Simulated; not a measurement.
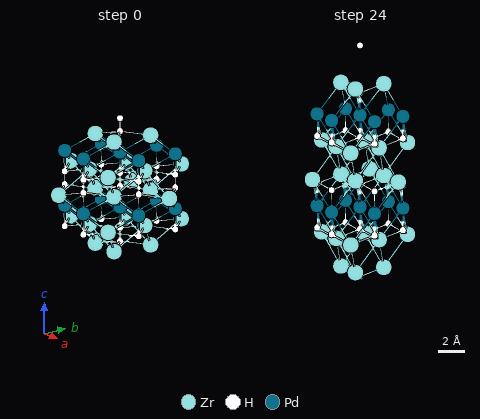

The structure of solid Zr2H2Pd (built on the Rb2PdC2 type) (coarse preliminary run) before (left) and after (right) a relaxation, at one scale.

Style: ball-and-stick. Shown: the atoms within 5.8 Å of the atom that moves most (axes of the cell of the calculation), slightly off an axis.

Case: Rb2PdC2 type (P-3m1, No. 164).

All numbers below come from an electronic-structure code, DFT PBE, scalar-relativistic, plane waves, PAW. Settings: plane-wave cutoff 420 eV; k-point mesh 6 × 6 × 4; occupations gaussian; smearing width 0.1 eV; no spin polarisation; cell and atoms relaxed; force threshold 0.04 eV/Å; at most 70 steps.

> Describe what moved and what it gained.

The largest moves relative to the cell, 1.01 Å, are those of H atoms. Largest moves by element: H 1.01 Å, Zr 0.36 Å. Pd stays in place. The drawn cell changes as follows: a = b 4.365 → 3.385 Å (−22.4 %), c 4.309 → 7.218 Å (+67.5 %); the volume changes by +0.8 %. Among the contacts that change: H–H 1.026 → 3.734 Å, Zr–Zr 3.474 → 5.120 Å, Zr–Zr 4.365 → 3.385 Å, H–Zr 2.559 → 2.052 Å. Among the angles between lasting bonds that change: Zr–H–Pd 80.0° → 107.7°, Zr–H–Zr 117.0° → 111.2°. The space group stays P-3m1 (No. 164). The energy falls by 511 meV per atom in 20 accepted moves (24 points after the start). Largest force component: 0.72 eV/Å at the start, 0.0086 eV/Å at the end. The pressure goes from 3.84 to 0.06 GPa. The line search rejected the trial step at point 8 of the run, counted from 0. At 3 points the geometry stayed and the basis and grid were re-selected for the new cell (energy shift of 66.3 meV per atom at most each time). Cost: 63 s on 1 thread of Arm Neoverse V2 (shared host), peak memory 0.37 GiB.
